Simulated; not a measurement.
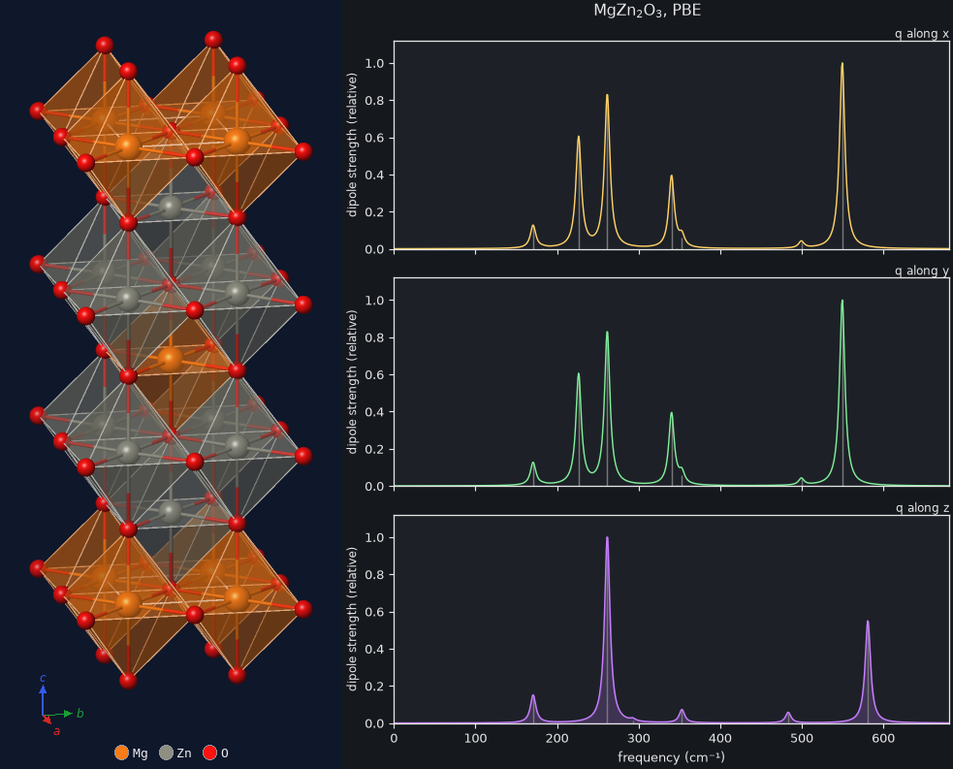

The plot gives the computed polar optical modes, transverse and longitudinal, for each direction of approach to the zone centre for MgZn₂O₃, space group I4/mmm (No. 139) (cell built by us, not taken from a database). Lines are broadened by Lorentzians of 8 cm⁻¹ full width; each panel is scaled to its strongest line. The conventional cell is drawn beside the plot.

Starting cell:
```xyz
6
Lattice="-1.5244 1.5244 6.4481 1.5244 -1.5244 6.4481 1.5244 1.5244 -6.4481" Properties=species:S:1:pos:R:3 pbc="T T T"
Mg    0.0000    0.0000    0.0000
Zn    0.0000    0.0000    8.6062
Zn    0.0000    0.0000    4.2900
O     0.0000    0.0000   10.7633
O     0.0000    0.0000    6.4481
O     0.0000    0.0000    2.1329
```

Calculation: optical phonons of an insulator on the approach to the zone centre along x, y and z with the field of polar modes, imaginary frequencies are negative; plane waves with PAW datasets. Level: PBE, no spin polarisation.

wave cutoff 420 eV; k mesh 12×12×12; occupations fixed; pressure 0 GPa.

Where do the polar lines stronger than 2 % of the strongest lie for each direction?

Answer. Along x the polar lines lie at 170.7, 226.5, 261.6, 340.4, 353.1, 499.5, 549.6 cm⁻¹; along y the polar lines lie at 170.7, 226.5, 261.6, 340.4, 353.1, 499.5, 549.6 cm⁻¹; along z the polar lines lie at 170.7, 261.6, 353.1, 483.4, 581.0 cm⁻¹.

Run time: a run of the PBE phonon calculation behind this took 8.3 min (wall time) on 4 threads of Intel Xeon 6975P-C (Granite Rapids), with a peak memory of 3.9 GiB. Launch command: `dft run input.yaml --threads 4 --pin off --max-ram 8192MiB --backend cpu --events-out ev --progress --plain --runs-dir out`. The host was shared, so the time is rough. The program was a development build.
